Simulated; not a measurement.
System: PbO, space group P6_3/mmc (No. 194), 4 atoms in the cell, relaxed with r2SCAN; a = 4.260 Å, c = 5.277 Å (hexagonal axes). Starting point: PBE, built-in PAW set, no spin polarisation, no spin-orbit coupling, 6×6×4 k mesh, 420 eV cutoff, fixed occupations. Many-body step: G0W0 with empty bands 311, screening cutoff 140 eV and frequency treatment contour deformation.

In PBE the smallest gap over these k points is 1.28 eV, with direct gaps of 1.28 eV at H, 2.10 eV at L and 6.41 eV at Γ.

Question: What does G0W0 give?

Answer: Over the k points that were corrected, the smallest gap goes from 1.28 eV in PBE (direct at H) to 1.46 eV in G0W0 (direct at H), a change of +0.18 eV (+14 %). Counted from the valence top, the lowest empty level moves by +0.18 eV at H, +0.29 eV at L and +0.45 eV at Γ; over the 7 points that were corrected the shifts run from +0.18 to +0.45 eV: a spread of 0.27 eV on a mean of 0.26 eV, so one scissor shift doesn't describe this level. Only two empty levels a point were corrected, so a higher one could drop under them. At Γ two empty levels change order: the one that is lowest in PBE moves by +0.50 eV. The top filled level also moves against the valence top, by −0.24 eV at (0.00, −0.50, 0.25). The quasiparticle weight (renormalisation factor) lies between 0.65 and 0.78 for the top filled and first empty levels.

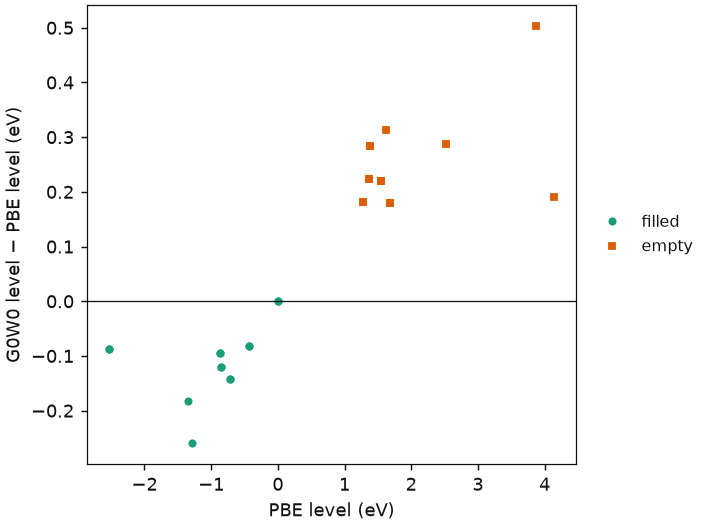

Change of each level from PBE to G0W0 against its PBE energy, both sets counted from their own valence top.

| k point | PBE direct gap (eV) | G0W0 direct gap (eV) |
| --- | --- | --- |
| H | 1.28 | 1.46 |
| L | 2.10 | 2.52 |
| Γ | 6.41 | 6.96 |

Spin-orbit coupling is left out, which matters for Pb. The usual form of PbO is litharge (tetragonal). Bands, cutoffs and mesh are finite, so these values aren't at the basis limit.

Run time: the run behind this (4 atoms in its input) took 14 min (wall time) on 2 threads of Intel Xeon at 2.5 GHz (Skylake/Cascade Lake), with a peak memory of 0.95 GiB. Launch command: `dft run input.yaml --threads 2 --pin off --max-ram 3686MiB --backend cpu --events-out ev --progress --plain --runs-dir out`. The host was shared, and the program was a development build.
